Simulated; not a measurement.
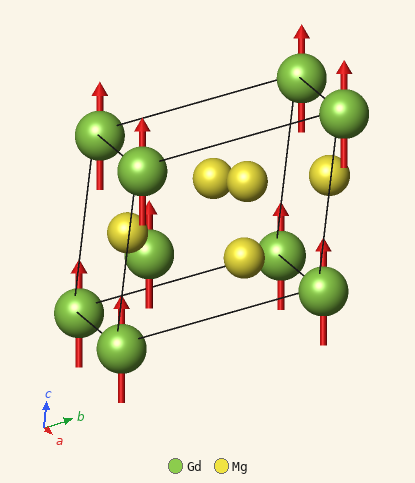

Spheres-only representation of a periodic structure, projected slightly off an axis. Atoms at the boundary of the cell (the run's own, in a reduced setting) (the box) are drawn once for each face, edge or corner they touch. Arrows are the site magnetic moments above 0.25 μB; longer means larger, and red and blue are up and down (without spin-orbit coupling the axis itself is arbitrary).

This is a metastable state, 1 meV/atom above the lowest found for GdMg2. Computed with an electronic-structure code, DFT, PAW plane waves, PBE. Settings: wavefunction cutoff 420 eV, k-points about 0.32 Å⁻¹ apart, tetrahedron occupations, collinear spins.

> Classify the order and state the moments.

Ferromagnetic (within this cell). Site moments: 2 Gd +7.2 μB. The net spin moment of the whole cell is 15.6 μB, including what lies between the atoms and on sites without an arrow.

The geometry is that of a known structure type with the cell strained and the atoms shaken on purpose, without relaxation. It was run through an electronic-structure code as a DFT input.

Time and hardware: the run behind this (6 atoms in its input) took 2.1 min of wall time on one thread of Arm Neoverse V2. The command was `dft run input.yaml --threads 1 --pin off --max-ram 2560MiB --backend cpu --events-out ev --progress --plain --runs-dir out`. The host was shared with other jobs. The program was a development build.
